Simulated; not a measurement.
System: ZrTi, space group P4/mmm (No. 123) (cell built by us, not taken from a database).

Starting cell:
```
CELL_PARAMETERS angstrom
3.05824 0.00000 0.00000
0.00000 3.05824 0.00000
0.00000 0.00000 4.16604
ATOMIC_POSITIONS crystal
Ti 0.00000 0.00000 0.00000
Zr 0.50000 0.50000 0.50000
```

How it was computed, with an electronic-structure code: periodic Kohn-Sham DFT of a crystal at fixed atoms, scaled to the stated factor times the given cell; pressure positive in compression, energy less spherical unpolarised free atoms. Level: PBEsol.

- method: all-electron LAPW
- relativity: scalar
- k mesh: 13×13×10
- occupations: Fermi–Dirac
- smearing width: 0.05 eV
- basis error target: 0.25 (meV/atom)
- nucleus: Gaussian

V(given) is 19.48 Å³/atom.

Describe the result: the energy less free atoms and pressure against V/V(given). The V/V(given) takes the values 0.941, 0.970, 1.000, 1.030, 1.060.

A third-order Birch–Murnaghan fit gives V0 = 19.48 Å³/atom, B0 = 103 GPa and B′ = 3.2. The energy less free atoms is −7.4311 eV/atom at V/V(given) 0.941 and −7.4345 eV/atom at 1.060; the lowest computed point is at V/V(given) 1.000 (−7.4552 eV/atom). The pressure falls from 7.0 GPa at V/V(given) 0.941 to −5.4 GPa at 1.060, and changes sign near 1.000.

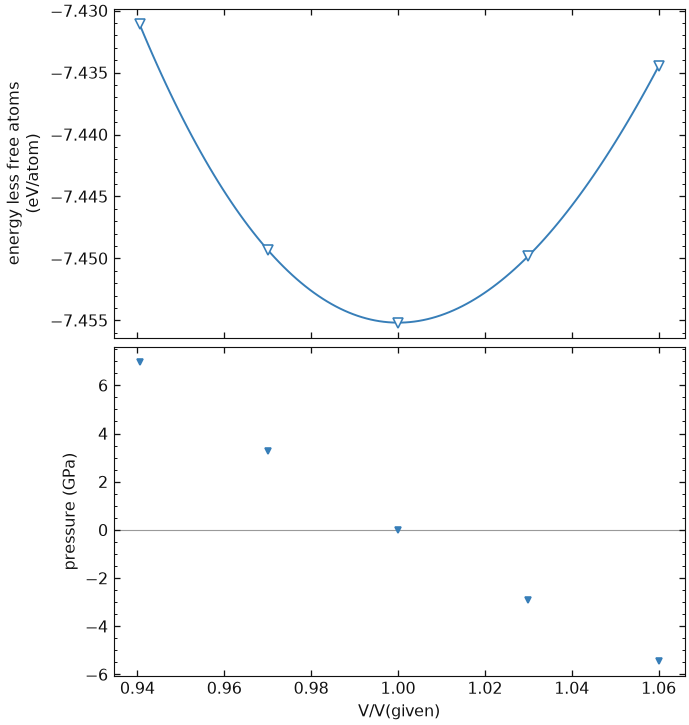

Note: the atomic fractions, and in a volume scan the shape, are frozen while scaling, which makes layered, chain and framework solids too stiff.

Cost: 5 timed runs behind this (inputs of 2 atoms) took 76 s to 1.9 min of wall time each (median 87 s), on one thread of AMD EPYC (Zen 3). Launch command: `dft run input.yaml --threads 1 --pin off --max-ram 2048MiB --backend cpu --events-out ev --progress --plain --runs-dir out`. The hosts were shared, so the times are rough. The program was a development build.
